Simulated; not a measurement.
System: PbO, space group P6_3/mmc (No. 194) (cell built by us, not taken from a database).

Starting cell:
```cif
data_structure
_symmetry_space_group_name_H-M 'P 1'
_symmetry_Int_Tables_number 1
_cell_length_a 3.6182
_cell_length_b 3.6182
_cell_length_c 6.3516
_cell_angle_alpha 90.000
_cell_angle_beta 90.000
_cell_angle_gamma 120.000
_cell_volume 72.01
loop_
_atom_site_label
_atom_site_type_symbol
_atom_site_fract_x
_atom_site_fract_y
_atom_site_fract_z
_atom_site_occupancy
Pb1 Pb 0.33333 0.66667 0.25000 1
Pb2 Pb 0.66667 0.33333 0.75000 1
O1 O 0.00000 0.00000 0.00000 1
O2 O 0.00000 0.00000 0.50000 1
```

One of the inputs:
```
crystal:
  lattice:
    - [3.6421181518, 0.0, 0.0]
    - [-1.8210590759, 3.1541668431, 0.0]
    - [0.0, 0.0, 6.3936192858]
  atoms:
    - { symbol: Pb, position: [0.3333333333, 0.6666666667, 0.25] }
    - { symbol: Pb, position: [0.6666666667, 0.3333333333, 0.75] }
    - { symbol: O, position: [0.0, 0.0, 0.0] }
    - { symbol: O, position: [0.0, 0.0, 0.5] }
basis:
  ecutwfc: 420
  ecutrho_ratio: 4
kpoints:
  mp_grid: { grid: [10, 10, 6] }
hamiltonian:
  xc: pbe
scf:
  occupations: { method: gaussian, width: 0.05 }
output:
  forces: true
  stress: true
  eigenvalues: true
relax:
  f_tol: 0.01
  max_steps: 40
  cell: { stress_tol: 0.1, fix: [volume] }
```

Command:
```bash
dft run input.yaml --threads 2 --pin off --max-ram 2662MiB --backend cpu --events-out ev --progress --plain --runs-dir out
```

Computed with an electronic-structure code: plane-wave density functional theory, PAW datasets, Gaussian smearing 0.05 eV: equation of state, the given cell scaled in volume with shape and atoms relaxed at each volume (as far as symmetry leaves them free); third-order Birch-Murnaghan fit. Level: PBE, no spin polarisation.

PAW set soft_2; wave cutoff 420 eV; k mesh 10×10×6; symmetry use detected.

V(given) is 18.00 Å³/atom.

Predict the energy above the given cell against V/V(given). The V/V(given) takes the values 0.945, 0.960, 0.980, 1.000, 1.020, 1.040, 1.070, 1.100.

A third-order Birch–Murnaghan fit gives V0 = 18.00 Å³/atom, B0 = 83 GPa and B′ = 4.2. The energy above the given cell is 15.56 meV/atom at V/V(given) 0.945 and 39.51 meV/atom at 1.100; the lowest computed point is at V/V(given) 1.000 (0.00 meV/atom).

```json
{"V/V(given)": "0.945", "energy above the given cell (meV/atom)": "15.56"}
{"V/V(given)": "0.960", "energy above the given cell (meV/atom)": "8.05"}
{"V/V(given)": "0.980", "energy above the given cell (meV/atom)": "1.96"}
{"V/V(given)": "1.000", "energy above the given cell (meV/atom)": "0.00"}
{"V/V(given)": "1.020", "energy above the given cell (meV/atom)": "1.81"}
{"V/V(given)": "1.040", "energy above the given cell (meV/atom)": "6.99"}
{"V/V(given)": "1.070", "energy above the given cell (meV/atom)": "20.35"}
{"V/V(given)": "1.100", "energy above the given cell (meV/atom)": "39.51"}
```

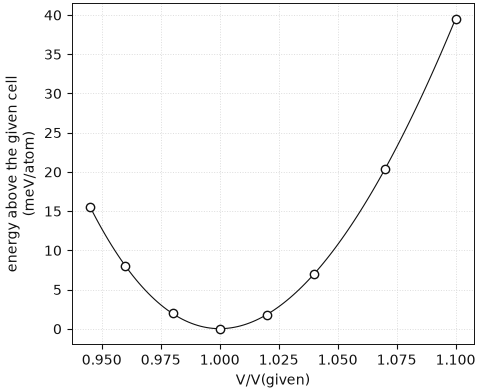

Limits of the calculation: the elastic constants find this structure unstable.

Wall-clock times with 4 atoms in the input, where recorded: PBE fixed-volume relaxation (7 runs), 9.3 to 11 s each; PBE single point, 21 s. They ran on 2 threads of Arm Neoverse V2. The times give a sense of scale, and aren't a controlled comparison. The hosts were shared with other jobs. The program was a development build.
